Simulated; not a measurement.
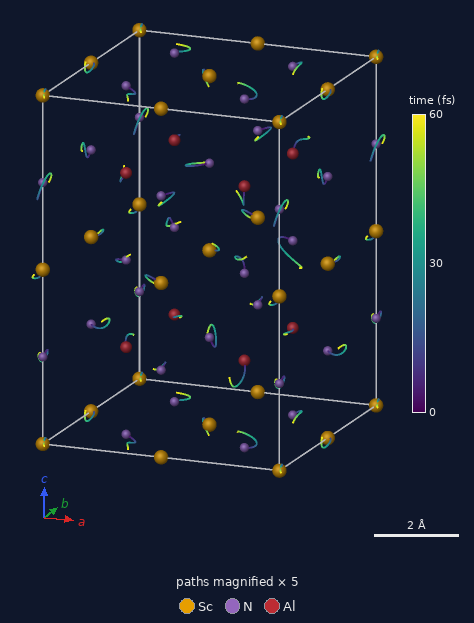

A Born-Oppenheimer molecular dynamics run of a 32-atom cell of ScAlN$_{2}$, 60 fs long. Lines trace each atom's path, coloured by time; spheres stand at the starting positions. The excursions are magnified 5 times. Seen slightly off an axis in the simulation cell.

Theory: DFT, PBEsol, plane waves, PAW. Run with plane-wave cutoff 420 eV; k-point mesh 2 × 2 × 2; Fermi-Dirac smearing 0.02 eV; Nosé-Hoover thermostat (NVT); set temperature 200 K; time step 1.5 fs.

The input:
```yaml
crystal:
  lattice:
    - [6.0892170864, 0.0, 0.0]
    - [0.0, 6.0892170864, 0.0]
    - [0.0, 0.0, 8.6379615708]
  atoms:
    - { symbol: Sc, position: [0.0, 0.0, 0.0] }
    - { symbol: "N", position: [0.0, 0.0, 0.25] }
    - { symbol: Al, position: [0.25, 0.25, 0.25] }
    - { symbol: "N", position: [0.25, 0.25, 0.0] }
    - { symbol: Sc, position: [0.0, 0.0, 0.5] }
    - { symbol: "N", position: [0.0, 0.0, 0.75] }
    - { symbol: Al, position: [0.25, 0.25, 0.75] }
    - { symbol: "N", position: [0.25, 0.25, 0.5] }
    - { symbol: Sc, position: [0.0, 0.5, 0.0] }
    - { symbol: "N", position: [0.0, 0.5, 0.25] }
    - { symbol: Al, position: [0.25, 0.75, 0.25] }
    - { symbol: "N", position: [0.25, 0.75, 0.0] }
    - { symbol: Sc, position: [0.0, 0.5, 0.5] }
    - { symbol: "N", position: [0.0, 0.5, 0.75] }
    - { symbol: Al, position: [0.25, 0.75, 0.75] }
    - { symbol: "N", position: [0.25, 0.75, 0.5] }
    - { symbol: Sc, position: [0.5, 0.0, 0.0] }
    - { symbol: "N", position: [0.5, 0.0, 0.25] }
    - { symbol: Al, position: [0.75, 0.25, 0.25] }
    - { symbol: "N", position: [0.75, 0.25, 0.0] }
    - { symbol: Sc, position: [0.5, 0.0, 0.5] }
    - { symbol: "N", position: [0.5, 0.0, 0.75] }
    - { symbol: Al, position: [0.75, 0.25, 0.75] }
    - { symbol: "N", position: [0.75, 0.25, 0.5] }
    - { symbol: Sc, position: [0.5, 0.5, 0.0] }
    - { symbol: "N", position: [0.5, 0.5, 0.25] }
    - { symbol: Al, position: [0.75, 0.75, 0.25] }
    - { symbol: "N", position: [0.75, 0.75, 0.0] }
    - { symbol: Sc, position: [0.5, 0.5, 0.5] }
    - { symbol: "N", position: [0.5, 0.5, 0.75] }
    - { symbol: Al, position: [0.75, 0.75, 0.75] }
    - { symbol: "N", position: [0.75, 0.75, 0.5] }
kpoints:
  mp_grid: { grid: [2, 2, 2] }
hamiltonian:
  xc: pbesol
scf:
  occupations: { method: fermi_dirac, width: 0.02 }
md:
  ensemble: nvt_nose_hoover
  temperature: 200
  timestep: 1.5
  n_steps: 40
  initial_velocities: maxwell_boltzmann
  seed: 9692
```

Run as
```bash
dft run input.yaml --threads 4 --pin off --max-ram 3686MiB --backend cpu --events-out ev --progress --plain --runs-dir out
```

What do the traces tell about the motion?

In the second half of the run the atoms are, in the root-mean-square, this far from where they began (common drift taken out): Al 0.09 Å, N 0.07 Å, Sc 0.07 Å. The run lasts only 60 fs, too short to tell vibration from diffusion. The mean temperature in the second half is 93 K (standard deviation 19 K). That is still far from the set 200 K: the thermostat hasn't settled it within this run. The potential energy in the second half lies on average 14.3 meV per atom above the first frame.

The run took 4.5 min on 4 threads of Intel(R) Xeon(R) Processor @ 2.50GHz (Skylake/Cascade Lake), with other jobs on the host, peak memory 1.5 GiB.
